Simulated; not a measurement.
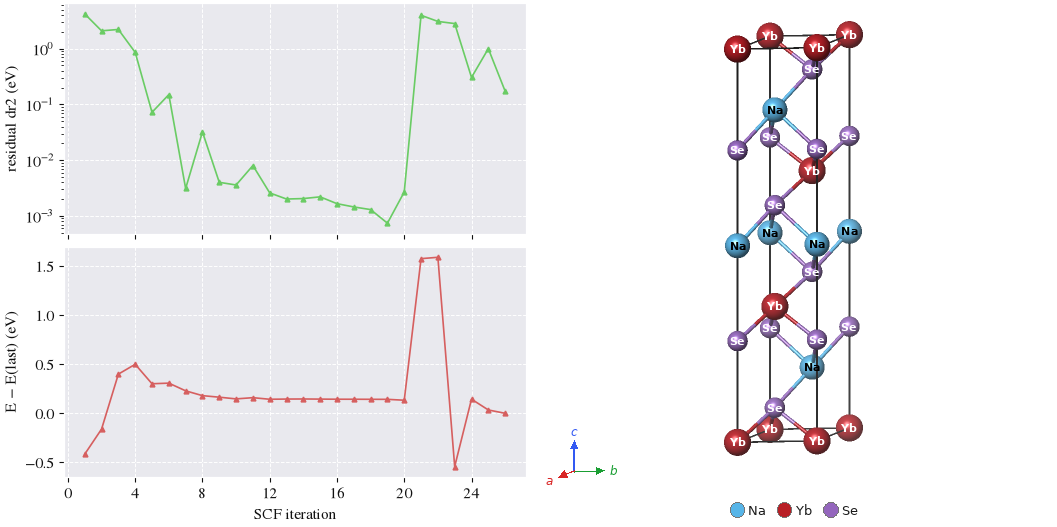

Beside the plot: the structure in its conventional cell.

The plot shows the SCF iterations of a calculation: density residual dr2, Harris–Foulkes energy less its last value. dr2 is the charge part; the magnetisation has a residual of its own.

NaYbSe2 (R-3m, 8 atoms in the cell); DFT PBE+U, scalar-relativistic, plane waves, PAW; cutoff 420 eV, 4×4×4 k-mesh, Gaussian smearing of 0.05 eV, collinear spins, U = 6 eV on Yb f.

Q: How did this run end?

A: It was still iterating, at step 26, when the time limit ended it. The residual wanders between about 7 × 10⁻⁴ and 4 over the last 9 steps, with no lasting fall.

The PBE+U single point behind this was stopped at its time limit after 3.2 min of wall time on 4 threads of Intel Xeon Platinum 8259CL (Skylake/Cascade Lake). Shared host; development build.
